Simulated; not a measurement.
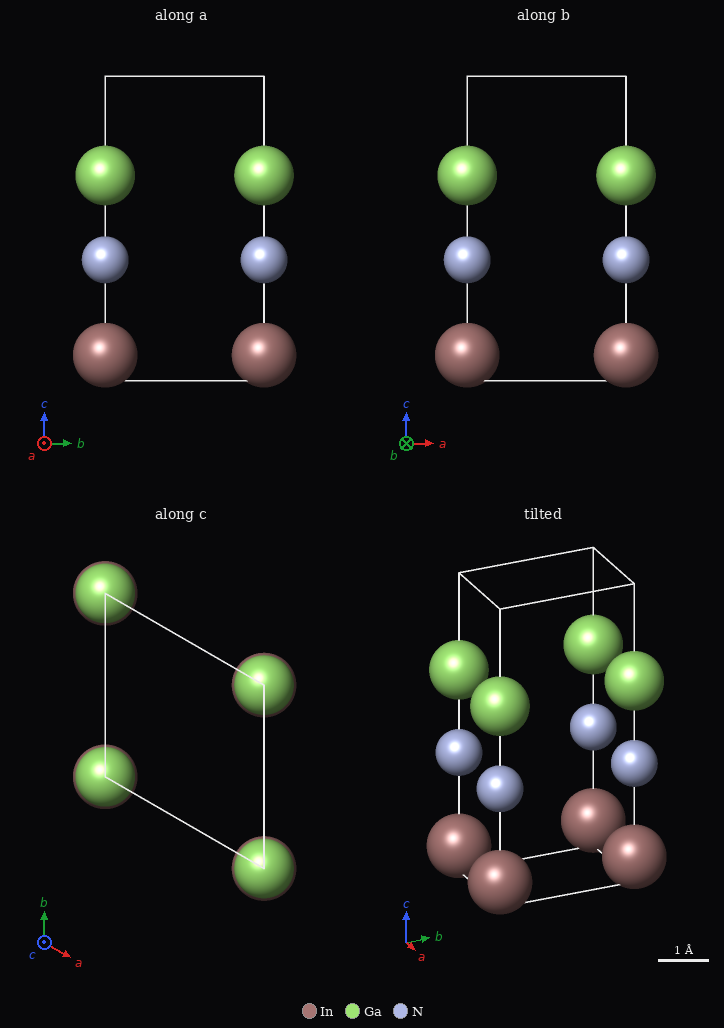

A spheres-only rendering, viewed along the a axis, along the b axis, along the c axis and slightly off an axis. One conventional unit cell is framed, with atoms on its boundary repeated.

Lattice parameters: a = 3.737 Å, b = 3.737 Å, c = 6.204 Å, α = 90.00°, β = 90.00°, γ = 120.00°. Put a along x and b in the xy plane.

Convert the drawing into a POSCAR file, with free fractional coordinates to two decimals.

```
In Ga N
1.0
     3.737    0.000    0.000
    -1.869    3.236    0.000
     0.000    0.000    6.204
In Ga N
1 1 1
Direct
  0.00 0.00 0.08
  0.00 0.00 0.67
  0.00 0.00 0.40
```

The initial geometry was a random cell made by a generator, so it need not be a real form of the compound. The final geometry of a relaxation with DFT PBE, scalar-relativistic, plane waves, PAW is shown.

The PBE cell relaxation behind this (3 atoms in its input) needed 2.5 min on one thread of Intel Xeon at 2.5 GHz (Skylake/Cascade Lake), with a peak memory of 0.5 GiB. The host was shared, and the program was a development build.
